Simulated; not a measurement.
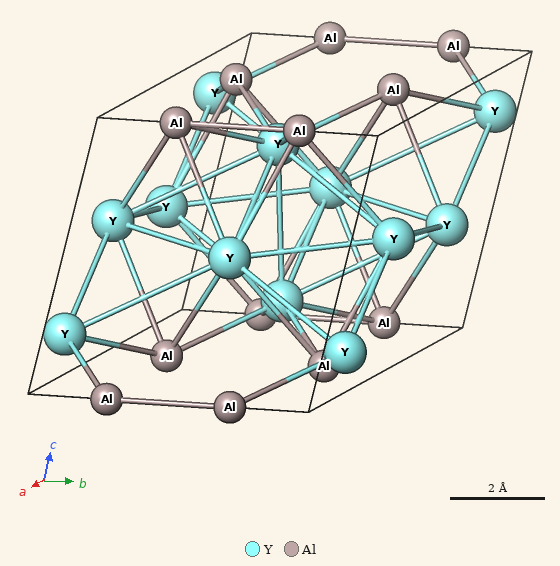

Phonons of a crystal of Y2Al (a generated structure), space group C2/m (No. 12), at the zone centre. Style: ball-and-stick. Shown: the conventional cell (2 times the calculation's cell), slightly off an axis. Lengths and directions refer to the drawn axes.

The calculation used DFT PBE, scalar-relativistic, plane waves, PAW. Set-up: plane-wave cutoff 420 eV; k-point mesh 8 × 8 × 8; occupations fermi dirac; smearing width 0.15 eV; no spin polarisation.

The frequencies depend somewhat on the k-mesh and the smearing.

Question: Which optical modes does it have, at what frequencies, and is it stable there?

Answer: The calculation's cell holds 6 atoms, so there are 15 optical modes, in 14 levels when close ones are counted together. No level is unstable.

| level | symmetry | frequency (cm⁻¹) | activity |
| --- | --- | --- | --- |
| 1 | B_u | 62 | infrared-active |
| 2 | A_u | 82 | infrared-active |
| 3 | A_g | 89 | Raman-active |
| 4 | B_g | 91 | Raman-active |
| 5 | A_g | 104 | Raman-active |
| 6 | B_u | 108 | infrared-active |
| 7 | B_g | 111 | Raman-active |
| 8 | A_g | 123 | Raman-active |
| 9 | A_g | 131 | Raman-active |
| 10 | B_g | 207 | Raman-active |
| 11 | A_u | 211 | infrared-active |
| 12 | B_u | 215 | infrared-active |
| 13 | two close modes | 232 | not assigned |
| 14 | A_g | 245 | Raman-active |

In this calculation the crystal has no gap, so free carriers would screen its infrared response.

The displacement patterns, 6 of the levels:

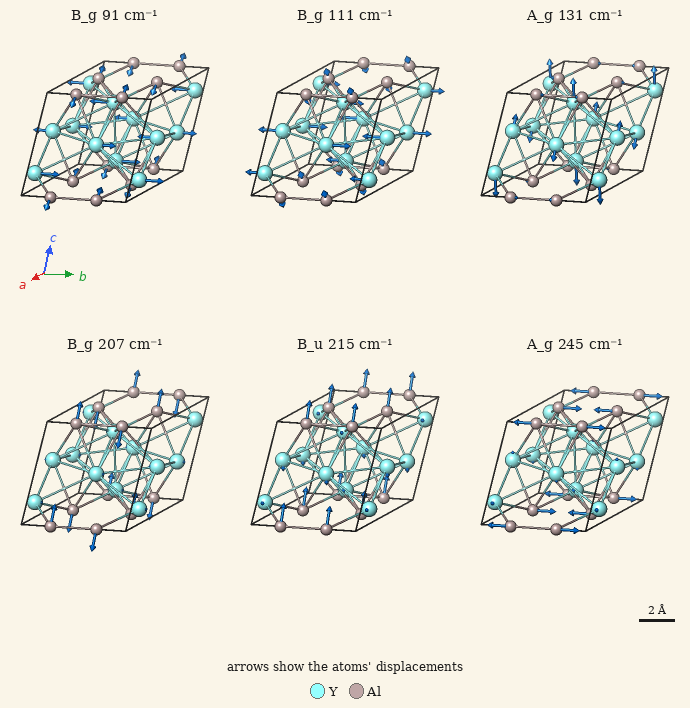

Run time: the PBE phonon run behind this took 15 min of wall time on 4 threads of Arm Neoverse V2, with a peak memory of 3.4 GiB. Launch command: `dft run input.yaml --threads 4 --pin off --max-ram 8192MiB --backend cpu --events-out ev --progress --plain --runs-dir out`. The host was shared with other jobs. The program was a development build.
